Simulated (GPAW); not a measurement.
# A Nb chain with a Zn atom on top of one atom: relaxation, then transmission at several levels

Aim: the conductance of a Nb chain with a Zn atom on top of one atom after relaxation, and whether geometry, basis or functional moves it most.

Calculated with GPAW 26.7.0; GPAW LCAO, PAW setups; relaxation of the junction within the symmetry of its start, lead ends held, in the first sound run; inputs show where later runs differ.

## Step 1: Starting point

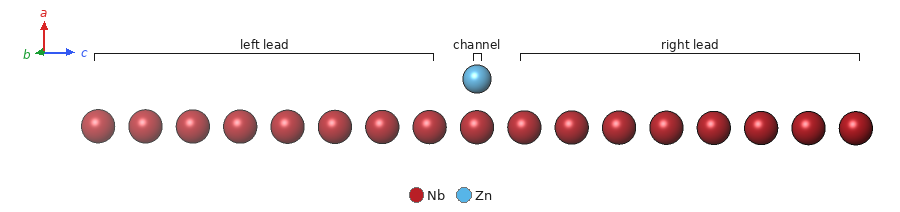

The cell as given, from the side, with the c axis across the page (niobium red, zinc blue).

The cell holds 18 atoms: 17 Nb and 1 Zn. Its edges and angles: a = 9.000 Å, b = 9.000 Å, c = 39.950 Å, α = 90.0°, β = 90.0°, γ = 90.0°. Regions: left lead, 8 atoms (8 Nb); channel, 2 atoms (1 Nb and 1 Zn); right lead, 8 atoms (8 Nb). Vacuum lies along a and b. The structure is stacked along c, and the current runs across the ab planes.

## Step 2: Relaxing the atoms

Transmission follows bond lengths closely, so the atoms between the held lead ends are relaxed first, within whatever symmetry the start has.

Input file run.py:

```python
import json
from ase import Atoms
from ase.constraints import FixAtoms
from ase.optimize import BFGS
from gpaw import GPAW, FermiDirac

device = Atoms(
    ['Nb', 'Nb', 'Nb', 'Nb', 'Nb', 'Nb', 'Nb', 'Nb', 'Nb', 'Zn', 'Nb', 'Nb', 'Nb', 'Nb', 'Nb', 'Nb', 'Nb', 'Nb'],
    positions=[
        [4.50000, 4.50000, 1.17500],
        [4.50000, 4.50000, 3.52500],
        [4.50000, 4.50000, 5.87500],
        [4.50000, 4.50000, 8.22500],
        [4.50000, 4.50000, 10.57500],
        [4.50000, 4.50000, 12.92500],
        [4.50000, 4.50000, 15.27500],
        [4.50000, 4.50000, 17.62500],
        [4.50000, 4.50000, 19.97500],
        [6.87050, 4.50000, 19.97500],
        [4.50000, 4.50000, 22.32500],
        [4.50000, 4.50000, 24.67500],
        [4.50000, 4.50000, 27.02500],
        [4.50000, 4.50000, 29.37500],
        [4.50000, 4.50000, 31.72500],
        [4.50000, 4.50000, 34.07500],
        [4.50000, 4.50000, 36.42500],
        [4.50000, 4.50000, 38.77500]],
    cell=[[9.0, 0.0, 0.0], [0.0, 9.0, 0.0], [0.0, 0.0, 39.95]],
    pbc=True)

device.set_constraint(FixAtoms([0, 1, 2, 3, 4, 5, 6, 11, 12, 13, 14, 15, 16, 17]))
device.calc = GPAW(mode='lcao', basis='dzp', xc='PBE', h=0.18,
                   kpts={'size': (1, 1, 2), 'gamma': True},
                   symmetry={'tolerance': 1e-3, 'extra_ids': [1, 1, 1, 1, 1, 1, 1, 0, 0, 0, 0, 1, 1, 1, 1, 1, 1, 1]},
                   occupations=FermiDirac(0.1), maxiter=250,
                   mixer=dict(beta=0.1, nmaxold=8, weight=100.0),
                   convergence=dict(density=0.0001), txt='relax.txt')
path = []
opt = BFGS(device, maxstep=0.15)
opt.attach(lambda: path.append((device.get_potential_energy(), device.positions.tolist(), device.get_forces().tolist())))
relaxed = bool(opt.run(fmax=0.05, steps=50))
json.dump(dict(relaxed=relaxed, path=path, positions=device.positions.tolist(), moments=device.get_magnetic_moments().tolist(),
               forces=device.get_forces(apply_constraint=False).tolist()), open('result.json', 'w'))
```

On the command line:

```sh
OMP_NUM_THREADS=1 OPENBLAS_NUM_THREADS=1 python run.py
```

Log:

```text
Step          Energy          fmax
BFGS:    0      -93.656079        2.051662
BFGS:    1      -93.736262        1.563779
BFGS:    2      -93.849158        0.555486
BFGS:    3      -93.868295        0.346213
BFGS:    4      -93.885222        0.566486
BFGS:    5      -93.918762        0.818197
BFGS:    6      -93.987661        1.036800
BFGS:    7      -94.038236        1.073243
BFGS:    8      -94.083734        1.061958
BFGS:    9      -94.305743        1.189671
BFGS:   10      -94.525853        0.859388
BFGS:   11      -94.565907        0.499633
BFGS:   12      -94.585161        0.102575
BFGS:   13      -94.586452        0.059669
BFGS:   14      -94.586639        0.092212
BFGS:   15      -94.586749        0.083444
BFGS:   16      -94.587050        0.088011
BFGS:   17      -94.569540        0.331492
BFGS:   18      -94.587771        0.075746
BFGS:   19      -94.588143        0.067333
BFGS:   20      -94.585738        0.175065
BFGS:   21      -94.588733        0.046322
```

The job ended after 87 min (1 thread of Arm Neoverse V1, shared host; peak memory 2.2 GiB).

Step by step:

```
step  energy less that of the first step (eV)  largest force (eV/Å)
   1                                   0.0000                2.0517
   2                                  -0.0788                1.5638
   3                                  -0.1863                0.5555
   4                                  -0.2029                0.3462
   5                                  -0.2166                0.5665
   6                                  -0.2438                0.8182
   7                                  -0.3036                1.0368
   8                                  -0.3530                1.0732
   9                                  -0.3996                1.0620
  10                                  -0.6238                1.1897
  11                                  -0.8436                0.8594
  12                                  -0.8867                0.4996
  13                                  -0.9059                0.1026
  14                                  -0.9073                0.0597
  15                                  -0.9074                0.0922
  16                                  -0.9076                0.0834
  17                                  -0.9078                0.0880
  18                                  -0.8885                0.3315
  19                                  -0.9082                0.0757
  20                                  -0.9088                0.0673
  21                                  -0.9065                0.1751
  22                                  -0.9093                0.0463
```

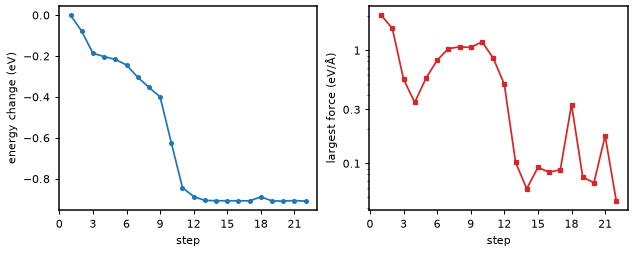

Energy and largest force along the relaxation.

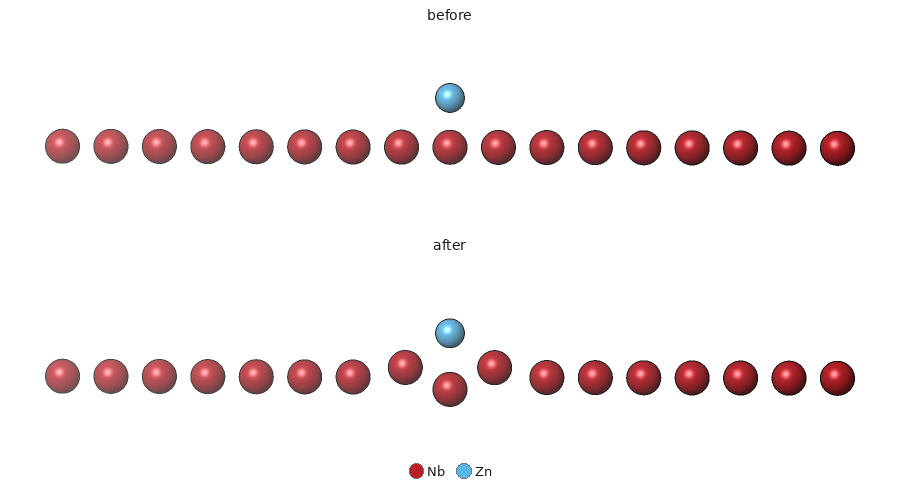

Before and after, at one scale.

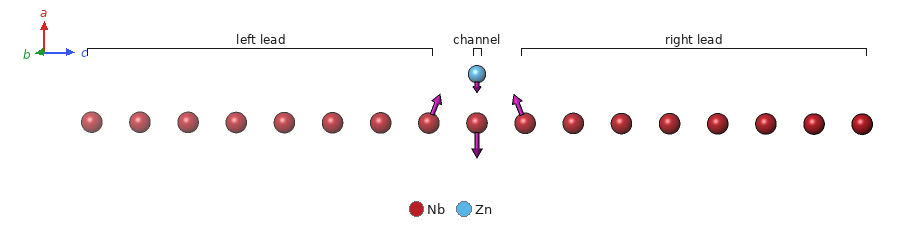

Displacements in the relaxation, exaggerated; the longest in the cell stands for 0.58 Å.

The atoms that moved most (Å):

| atom | dx | dy | dz | length |
| --- | --- | --- | --- | --- |
| Nb9 | -0.584 | 0.000 | 0.000 | 0.584 |
| Nb11 | 0.466 | 0.000 | -0.184 | 0.501 |
| Nb8 | 0.466 | 0.000 | 0.184 | 0.501 |
| Zn10 | -0.257 | 0.000 | 0.000 | 0.257 |

The relaxation lowered the energy of the cell by 0.909 eV (energies extrapolated to zero smearing; the optimiser's log prints free energies). The largest force left on a free atom is 0.046 eV/Å.

## Step 3: Double-zeta polarised basis

Localised orbitals split the wire into layers that couple to their neighbours alone, which is what the Green's function method needs; double zeta with polarisation is the usual level for numbers.

This step: GPAW LCAO, PAW setups; Landauer transmission from Green's functions with principal layers (ASE), zero bias (GPAW 26.7.0).

Input file run.py:

```python
import json
import numpy as np
from ase import Atoms
from ase.transport.calculators import TransportCalculator
from gpaw import GPAW, FermiDirac
from gpaw.lcao.tools import get_lcao_hamiltonian
from scipy.linalg import eigh

# The junction with lead layers at both ends, along the third cell vector
device = Atoms(
    ['Nb', 'Nb', 'Nb', 'Nb', 'Nb', 'Nb', 'Nb', 'Nb', 'Nb', 'Zn', 'Nb', 'Nb', 'Nb', 'Nb', 'Nb', 'Nb', 'Nb', 'Nb'],
    positions=[
        [4.50000, 4.50000, 1.17500],
        [4.50000, 4.50000, 3.52500],
        [4.50000, 4.50000, 5.87500],
        [4.50000, 4.50000, 8.22500],
        [4.50000, 4.50000, 10.57500],
        [4.50000, 4.50000, 12.92500],
        [4.50000, 4.50000, 15.27500],
        [4.96646, 4.50000, 17.80854],
        [3.91639, 4.50000, 19.97500],
        [6.61309, 4.50000, 19.97500],
        [4.96646, 4.50000, 22.14146],
        [4.50000, 4.50000, 24.67500],
        [4.50000, 4.50000, 27.02500],
        [4.50000, 4.50000, 29.37500],
        [4.50000, 4.50000, 31.72500],
        [4.50000, 4.50000, 34.07500],
        [4.50000, 4.50000, 36.42500],
        [4.50000, 4.50000, 38.77500]],
    cell=[[9.0, 0.0, 0.0], [0.0, 9.0, 0.0], [0.0, 0.0, 39.95]],
    pbc=True)

# One principal layer of the lead: the first 5 atoms of the device
lead = Atoms(
    ['Nb', 'Nb', 'Nb', 'Nb', 'Nb'],
    positions=[
        [4.50000, 4.50000, 1.17500],
        [4.50000, 4.50000, 3.52500],
        [4.50000, 4.50000, 5.87500],
        [4.50000, 4.50000, 8.22500],
        [4.50000, 4.50000, 10.57500]],
    cell=[[9.0, 0.0, 0.0], [0.0, 9.0, 0.0], [0.0, 0.0, 11.75]],
    pbc=True)

settings = dict(mode='lcao', basis='dzp', xc='PBE', h=0.2,
                occupations=FermiDirac(0.1), maxiter=250,
                mixer=dict(beta=0.1, nmaxold=8, weight=100.0),
                convergence=dict(density=0.0001))
energies = np.arange(-2, 2 + 1e-9, 0.025)
eta = 0.0001
n1, n2 = 1, 1
# k and -k transmit alike, so half of the mesh across the current serves
mesh = [(i, j) for i in range(n1) for j in range(n2) if (i, j) <= (-i % n1, -j % n2)]
weights = np.array([1 if (i, j) == (-i % n1, -j % n2) else 2 for i, j in mesh]) / (n1 * n2)

# [... helper functions left out ...]
fermi_lead = ground_state(lead, (1, 1, 10), 'lead.txt')
fermi_device = ground_state(device, (1, 1, 2), 'device.txt')
# [... loop over the mesh left out, but for ...]
        # Shift the lead onto the potential of the device's first layer
        shift = ((H[:, 0, 0] - H0[:, 0, 0]) / S0[0, 0]).real.mean()
# [...]
kT = 8.617333e-5 * 300
bias = [0.1, 0.2, 0.5, 1.0, 1.5, 2.0]
# [... integrals and printing left out ...]
```

Log:

```text
basis functions: device 514, principal layer 145
Fermi level: lead -2.3976 eV, device -2.3211 eV; lead shifted by 0.0088 eV
largest coupling past the next layer 3.08e-07 eV, largest misfit of the first layer 0.022 eV
  E-E_F (eV)   T (one spin)  [channel counts left out]
    -2.000    6.5528e-01
    -1.975    7.2822e-01
    -1.950    7.9378e-01
    -1.925    8.4984e-01
    -1.900    8.9625e-01
    -1.875    9.3407e-01
    -1.850    9.6497e-01
    -1.825    9.9071e-01
    -1.800    1.0130e+00
    -1.775    1.0335e+00
    -1.750    1.0537e+00
    -1.725    1.0752e+00
    -1.700    1.0999e+00
    -1.675    1.1301e+00
    -1.650    1.1684e+00
    -1.625    1.2183e+00
[...]
1.825    1.0805e+00
     1.850    9.3075e-01
     1.875    7.7343e-01
     1.900    6.8042e-01
     1.925    6.1330e-01
     1.950    5.7891e-01
     1.975    5.9145e-01
     2.000    6.6327e-01
conductance at 300 K: 3.8585 G0 a cell; thermopower -4.523 uV/K
current from the zero-bias T(E) at 0.1 V: 29.854 uA
current from the zero-bias T(E) at 0.2 V: 59.479 uA
current from the zero-bias T(E) at 0.5 V: 145.54 uA
current from the zero-bias T(E) at 1.0 V: 269.52 uA
current from the zero-bias T(E) at 1.5 V: 386.39 uA
current from the zero-bias T(E) at 2.0 V: 496.08 uA
```

Elapsed: 6.4 min, on 1 thread; peak memory 1.7 GiB.

Numbers from this step:

```
conductance                                    : 3.859 G₀
thermopower                                    : -4.523 μV/K
largest coupling past the next principal layer : 3.08e-7 eV
largest misfit of the first principal layer    : 0.02220 eV
shift that aligns the lead                     : 0.008782 eV
basis functions of the junction                : 514
basis functions of a principal layer           : 145
transmission at the Fermi level (one spin)     : 3.875
```

One spin. The transmission, zone mean by energy, zero at the Fermi level:

| energy (eV) | transmission, zone mean |
| --- | --- |
| -2.0000 | 0.655 |
| -1.7500 | 1.05 |
| -1.5000 | 1.72 |
| -1.4500 | 2.94 |
| -1.2500 | 2.56 |
| -1.0000 | 2.66 |
| -0.7500 | 2.63 |
| -0.5000 | 1.82 |
| -0.2500 | 2.97 |
| 0.0000 | 3.88 |
| 0.2500 | 4.19 |
| 0.3250 | 4.24 |
| 0.5000 | 4.02 |
| 0.7500 | 3.30 |
| 1.0000 | 2.70 |
| 1.2500 | 2.36 |
| 1.5000 | 2.28 |
| 1.7500 | 2.14 |
| 2.0000 | 0.663 |

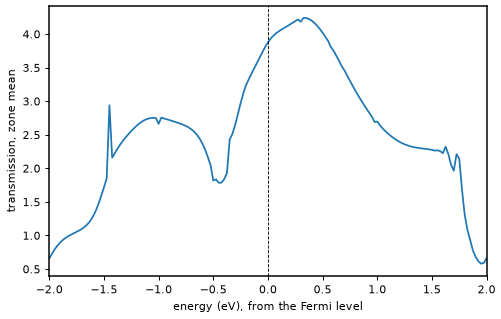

Transmission, zone mean, plotted against energy.

Not self-consistent under bias; the bias window is split evenly. Table of current through one cell, from the zero-bias transmission by bias:

```csv
bias (V),"current through one cell, from the zero-bias transmission (μA)"
0.100,29.9
0.200,59.5
0.500,146
1.000,270
1.500,386
2.000,496
```

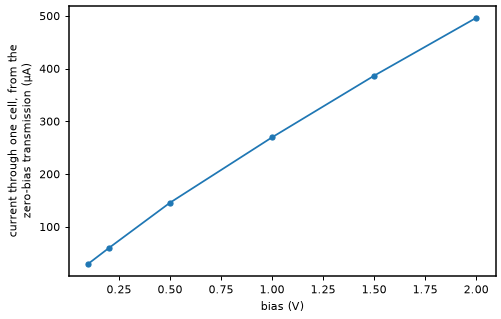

Current through one cell, from the zero-bias transmission against bias.

Transmission of the three most open eigenchannels against energy, zero at the Fermi level:

```csv
energy (eV),channel 1,channel 2,channel 3
-2.000,0.505,0.149,0.00113
-1.800,0.879,0.121,0.0131
-1.600,0.934,0.196,0.153
-1.400,0.947,0.912,0.262
-1.200,0.969,0.952,0.521
-1.000,0.951,0.754,0.718
-0.800,0.998,0.761,0.583
-0.600,0.864,0.724,0.485
-0.400,0.660,0.603,0.486
-0.200,0.759,0.713,0.549
0.000,0.882,0.758,0.681
0.200,0.900,0.896,0.811
0.400,0.997,0.941,0.860
0.600,0.998,0.986,0.788
0.800,0.994,0.828,0.691
1.000,0.993,0.682,0.580
1.200,0.996,0.633,0.480
1.400,0.963,0.723,0.425
1.600,0.946,0.824,0.366
1.800,0.864,0.237,0.189
2.000,0.488,0.174,9.9e-4
```

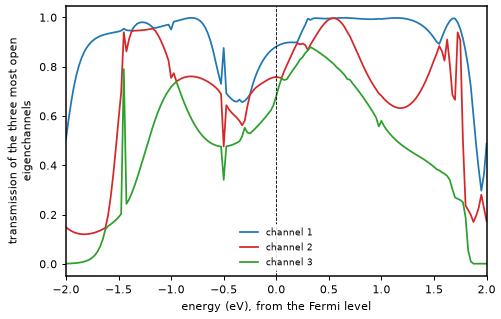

Transmission of the three most open eigenchannels against energy.

Couplings past the next layer reach 3.1e-7 eV, small enough to drop; the matrix elements of the cell's first layer differ from the bulk lead's by up to 0.022 eV. That layer keeps its own values in the calculation, and only beyond it is the lead taken as perfect. The Fermi levels of lead and junction count from different zeros of potential, one for each periodic cell; with both set to zero, the small remaining shift is what aligns them. By hand: G = 3.859 × 77.48 μS = 299 μS, a resistance of 3.34 kΩ; at 0.1 V a linear junction would pass 29.9 μA, and the integral over the bias window gives 29.9 μA. Mott's formula, S = -(π²/3)(k_B²T/e) d ln T/dE, has the prefactor 7.33 μV/K·eV at 300 K; T = 3.808 at -0.025 eV and 3.932 at 0.025 eV give a slope of 0.637 per eV and S = -4.67 μV/K, beside -4.52 μV/K from the thermal integral, which interpolates the same grid.

## Step 4: Single-zeta polarised basis

The second zeta is dropped, the polarisation orbitals stay.

run.py, as its differences from that of step 3:

```diff
@@ -45,3 +45,3 @@
 
-settings = dict(mode='lcao', basis='dzp', xc='PBE', h=0.2,
+settings = dict(mode='lcao', basis='szp(dzp)', xc='PBE', h=0.2,
                 occupations=FermiDirac(0.1), maxiter=250,
```

Log:

```text
basis functions: device 284, principal layer 80
Fermi level: lead -2.5972 eV, device -2.4980 eV; lead shifted by 0.0043 eV
largest coupling past the next layer 3.00e-07 eV, largest misfit of the first layer 0.015 eV
  E-E_F (eV)   T (one spin)  [channel counts left out]
    -2.000    5.4464e-01
    -1.975    6.1736e-01
    -1.950    6.8690e-01
    -1.925    7.4929e-01
    -1.900    8.0276e-01
    -1.875    8.4732e-01
    -1.850    8.8403e-01
    -1.825    9.1446e-01
    -1.800    9.4029e-01
    -1.775    9.6315e-01
    -1.750    9.8472e-01
    -1.725    1.0067e+00
    -1.700    1.0312e+00
    -1.675    1.0607e+00
    -1.650    1.0984e+00
    -1.625    1.1485e+00
[...]
1.825    1.9610e+00
     1.850    1.8105e+00
     1.875    1.2989e+00
     1.900    7.5200e-01
     1.925    4.8688e-01
     1.950    4.1251e-01
     1.975    3.9273e-01
     2.000    4.0804e-01
conductance at 300 K: 3.9318 G0 a cell; thermopower -4.856 uV/K
current from the zero-bias T(E) at 0.1 V: 30.421 uA
current from the zero-bias T(E) at 0.2 V: 60.607 uA
current from the zero-bias T(E) at 0.5 V: 148.4 uA
current from the zero-bias T(E) at 1.0 V: 275.13 uA
current from the zero-bias T(E) at 1.5 V: 393.58 uA
current from the zero-bias T(E) at 2.0 V: 501.06 uA
```

Run time: 3.3 min. Hardware: 1 thread; peak memory 1.6 GiB.

Numbers from this step:

| Quantity | Value |
| --- | --- |
| conductance | 3.932 G₀ |
| thermopower | -4.856 μV/K |
| largest coupling past the next principal layer | 3.00e-7 eV |
| largest misfit of the first principal layer | 0.01532 eV |
| shift that aligns the lead | 0.004332 eV |
| basis functions of the junction | 284 |
| basis functions of a principal layer | 80 |
| transmission at the Fermi level (one spin) | 3.949 |

One spin. Transmission, zone mean against energy, zero at the Fermi level:

```csv
energy (eV),"transmission, zone mean"
-2.000,0.545
-1.800,0.940
-1.600,1.22
-1.400,2.05
-1.200,2.38
-1.000,2.58
-0.825,2.60
-0.800,2.60
-0.600,2.43
-0.400,1.83
-0.200,3.25
0.000,3.95
0.200,4.27
0.300,4.36
0.400,4.29
0.600,3.79
0.800,3.14
1.000,2.67
1.200,2.44
1.400,2.40
1.600,2.41
1.725,2.38
1.800,2.09
2.000,0.408
```

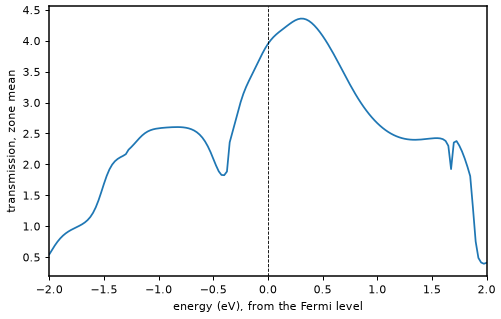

Transmission, zone mean, plotted against energy.

Not self-consistent under bias; the bias window is split evenly. The current through one cell, from the zero-bias transmission by bias:

```csv
bias (V),"current through one cell, from the zero-bias transmission (mA)"
0.100,0.0304
0.200,0.0606
0.500,0.148
1.000,0.275
1.500,0.394
2.000,0.501
```

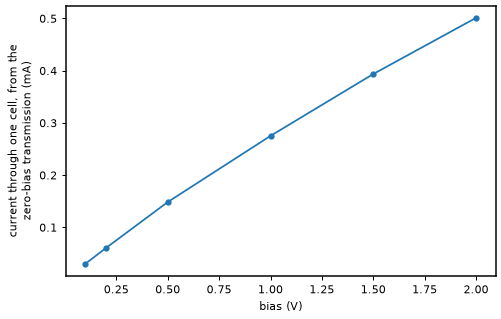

Current through one cell, from the zero-bias transmission against bias.

Table of transmission of the three most open eigenchannels by energy, zero at the Fermi level:

```
energy (eV)  channel 1  channel 2  channel 3
     -2.000      0.389      0.156     3.9e-4
     -1.800      0.812      0.119    0.00863
     -1.600      0.885      0.186      0.145
     -1.400      0.939      0.900      0.211
     -1.200      0.963      0.921      0.375
     -1.000      0.962      0.769      0.615
     -0.800      0.997      0.729      0.565
     -0.600      0.917      0.722      0.482
     -0.400      0.736      0.583      0.487
     -0.200      0.747      0.738      0.553
      0.000      0.878      0.788      0.695
      0.200      0.928      0.900      0.867
      0.400      0.996      0.971      0.867
      0.600      0.998      0.969      0.783
      0.800      0.985      0.809      0.629
      1.000      0.979      0.703      0.480
      1.200      0.993      0.675      0.424
      1.400      0.995      0.767      0.400
      1.600      0.971      0.933      0.353
      1.800      0.969      0.835      0.245
      2.000      0.337     0.0708     4.0e-6
```

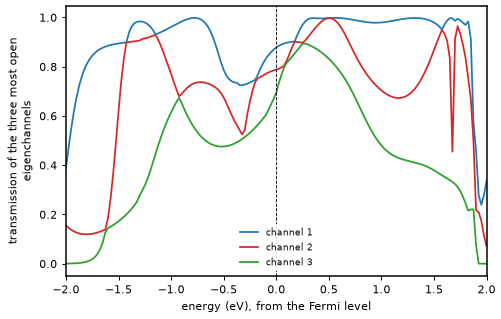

Transmission of the three most open eigenchannels, plotted against energy.

The conductance, 3.93 G₀, lies 1.9 % above that of the dzp run.

[end of part 1 of 2]

[Logs are printed without paths, hosts, clocks, repeated set-up lines and the standing remarks that a program may print on its own settings, such as how far it seeks lower states.]

[Hosts, paths, dates, database ids (printed as entryN), source tags and the programs' standing remarks are cut or masked in the printed files.]
